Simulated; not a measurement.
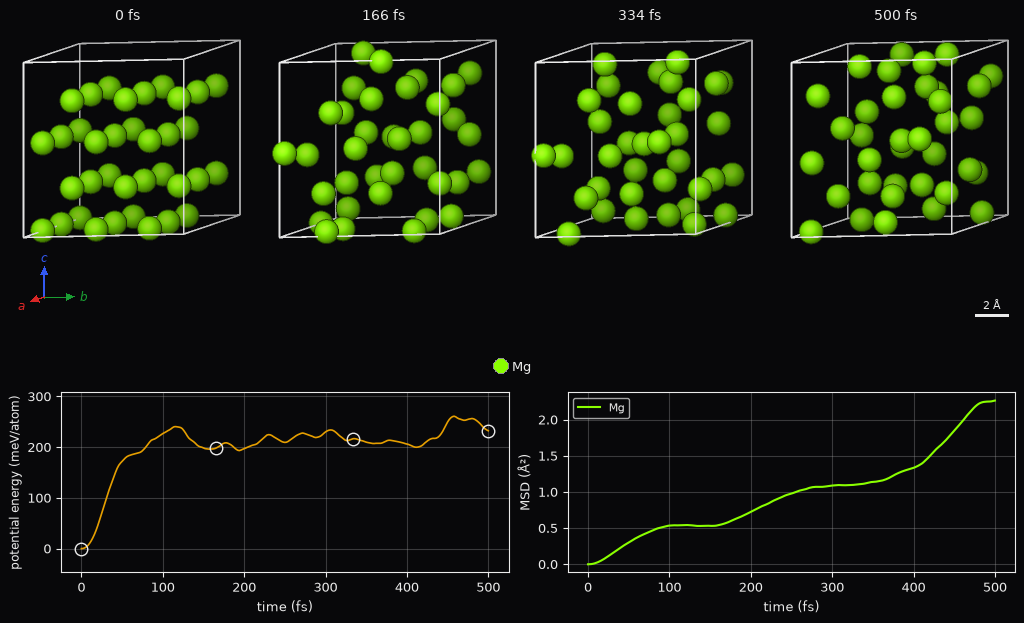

First-principles dynamics of a 36-atom cell of Mg, 500 fs long. The cell was cut from the hcp crystal. Frames and the history of the run. A spheres-only model of the simulation cell, seen slightly off an axis. Atoms that leave the cell re-enter on the other side.

Method: DFT PBE, scalar-relativistic, plane waves, PAW. Run with plane-wave cutoff 420 eV; k-point mesh 1 × 1 × 1; Fermi-Dirac smearing 0.16 eV; volume 1.15 times that of the reference cell; Langevin thermostat (NVT); set temperature 1800 K; time step 2 fs; friction 0.02 per fs.

Question: What do the frames and curves show?

Answer: The mean temperature in the second half is 1776 K (standard deviation 202 K). The potential energy in the second half lies on average 223 meV per atom above the first frame. In the second half of the run the atoms are, in the root-mean-square, this far from where they began (common drift taken out): Mg 1.19 Å. That is a large part of the typical shortest distance between atoms in the first frame, about 3.4 Å and still growing: the atoms leave their places as in a liquid, so the crystal loses its order.

Limits of the set-up: the k-point mesh may be coarse for a cell with partly filled bands.

The run took 6.4 min on 4 threads of Intel(R) Xeon(R) 6975P-C (Granite Rapids), on a shared host, peak memory 1 GiB.
